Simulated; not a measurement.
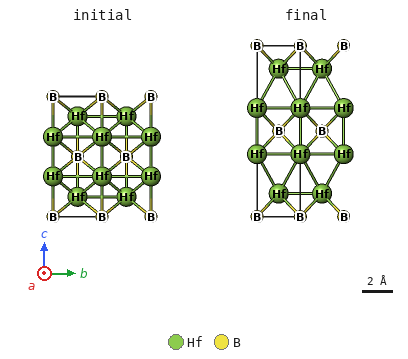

The structure of crystalline Hf2B (built on the MoSi2 (C11b)_139 type) (coarse preliminary run) before (left) and after (right) a relaxation, at one scale.

The picture is a ball-and-stick view of the conventional cell (2 times the calculation's cell), repeated 1 × 2 × 1 with one cell outlined, seen along the a axis. Lengths and directions refer to the drawn axes.

Case: MoSi2 (C11b) type (I4/mmm, No. 139).

The calculation used DFT PBE, scalar-relativistic, plane waves, PAW.

Input file:
```yaml
crystal:
  lattice:
    - [-1.6488316424, 1.6488316424, 4.0447901227]
    - [1.6488316424, -1.6488316424, 4.0447901227]
    - [1.6488316424, 1.6488316424, -4.0447901227]
  atoms:
    - { symbol: Hf, position: [0.665, 0.665, 0.0] }
    - { symbol: Hf, position: [0.335, 0.335, 0.0] }
    - { symbol: B, position: [0.0, 0.0, 0.0] }
basis:
  ecutwfc: 420
kpoints:
  mp_grid: { grid: [8, 8, 8] }
hamiltonian:
  xc: pbe
scf:
  occupations: { method: gaussian, width: 0.1 }
  lower_state_search: "off"
output:
  forces: true
  stress: true
  eigenvalues: true
relax:
  adjacent_minimum: "off"
  f_tol: 0.04
  max_steps: 70
  cell: { stress_tol: 0.4 }
```

Command:
```bash
dft run input.yaml --threads 1 --pin off --max-ram 2560MiB --backend cpu --events-out ev --progress --plain --runs-dir out
```

Q: Summarise the run.

A: The largest moves relative to the cell, 0.35 Å, are those of Hf1 and Hf2. Hf1 goes along −c. B stays in place. Cell: a = b 3.298 → 2.919 Å (−11.5 %), c 8.090 → 11.517 Å (+42.4 %). Volume +11.6 %. Among the contacts that change: Hf1–B3 2.710 → 4.206 Å, Hf1–Hf2 2.707 → 3.361 Å, Hf1–Hf2 (another image) 2.670 → 3.106 Å, Hf1–Hf1 3.298 → 2.919 Å. The space group stays I4/mmm (No. 139). The energy falls by 1.114 eV per cell of the calculation in 16 accepted moves (21 points after the start). Largest force component: 3.5 eV/Å at the start, 0.0071 eV/Å at the end. Pressure: 15.83 GPa at the start and 0.07 GPa at the end. The line search rejected the trial steps at points 12, 17, 19 of the run, counted from 0. At 2 points the geometry stayed and the basis and grid were re-selected for the new cell (energy shift of 59.2 meV per cell of the calculation at most each time). The run took roughly 4 core-minutes on a shared host.
